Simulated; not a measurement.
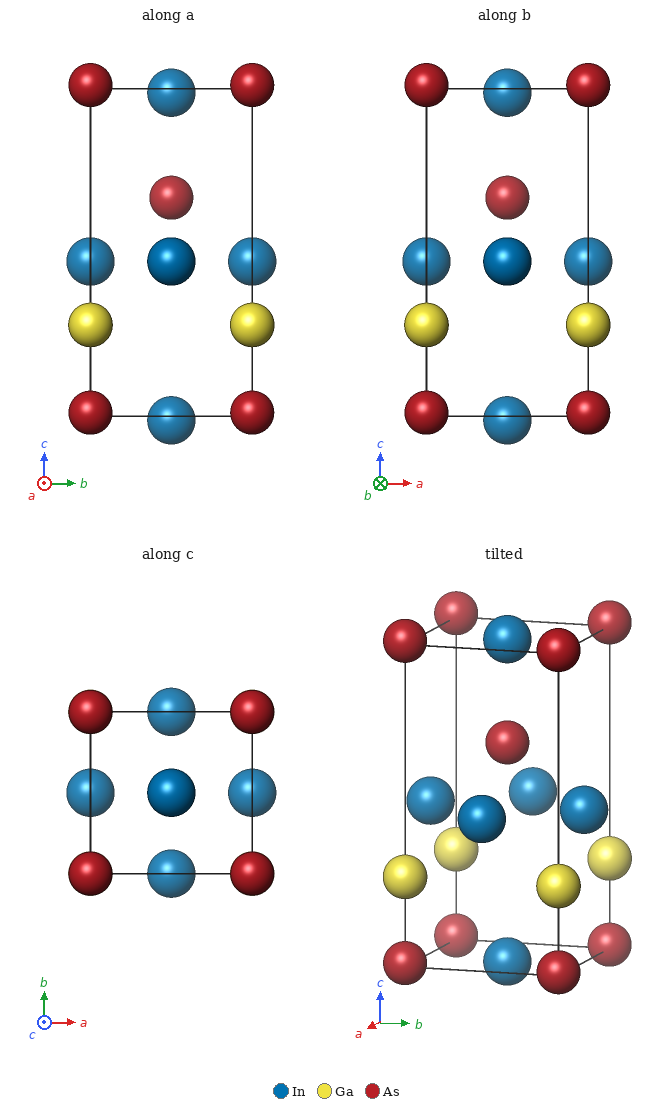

Spheres-only drawing of the structure, looking along the a axis, along the b axis, along the c axis and slightly off an axis. The frame is the conventional unit cell; atoms at its boundary are shown with their periodic copies.

Lattice parameters: a = 4.413 Å, b = 4.413 Å, c = 8.936 Å, α = 90.00°, β = 90.00°, γ = 90.00°. Put a along x and b in the xy plane.

### Put the structure into a POSCAR file, with free fractional coordinates to two decimals.

```
In Ga As
1.0
     4.413    0.000    0.000
     0.000    4.413    0.000
     0.000    0.000    8.936
In Ga As
3 1 2
Direct
  0.50 0.50 0.99
  0.50 0.00 0.47
  0.00 0.50 0.47
  0.00 0.00 0.28
  0.00 0.00 0.01
  0.50 0.50 0.67
```

The structure comes from a random cell made by a generator, so it need not be a real form of the compound. Earlier steps of the study, as a rule a relaxation of our own, may have changed the cell and positions, so they can lie some per cent off the listed ones. It was run through an electronic-structure code as a DFT input.

The PBE single point behind this (6 atoms in its input) took 5.4 min (wall time) on one thread of AMD EPYC (Zen 3), with a peak memory of 0.97 GiB. The command was `dft run input.yaml --threads 1 --pin off --max-ram 2560MiB --backend cpu --events-out ev --progress --plain --runs-dir out`. The host was shared, and the program was a development build.
